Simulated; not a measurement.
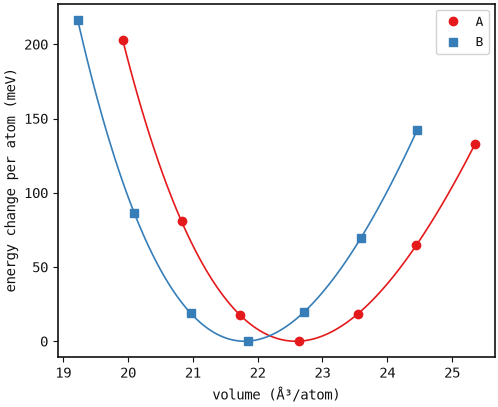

The figure compares two calculations of the energy against volume, each curve from its own zero. The first is for Ir, space group Fd-3m (No. 227).

The cell holds 2 atoms.

Method: plane-wave DFT, scalar-relativistic PAW made under PBE with cores redone for the functional, no dispersion; the given relaxed cell is scaled uniformly, energy at zero smearing counts from the unscaled cell, pressure at the given Fermi-Dirac smearing is positive in compression. Level: revPBE, no spin polarisation.

wave cutoff 420 eV; smearing width 0.1 eV; k mesh 11×11×11.

In the second, the level changes from revPBE to BLYP, each curve being scaled from that level's own relaxed cell.

**Which of A and B is the second calculation, and what did the change do?**

A. The equilibrium volume rises from 21.80 to 22.59 Å³/atom (+3.6 %) and the bulk modulus falls from 177 to 159 GPa (−10 %).

V0 and the bulk modulus come from third-order Birch–Murnaghan fits.

Time and hardware: 14 timed runs behind this (inputs of 2 atoms) took 1.2 to 2 s of wall time each (median 1.3 s), on 2 threads of Intel Xeon Platinum 8259CL (Skylake/Cascade Lake) or Intel Xeon Platinum 8488C (Sapphire Rapids). The hosts were shared with other jobs. The program was a development build.
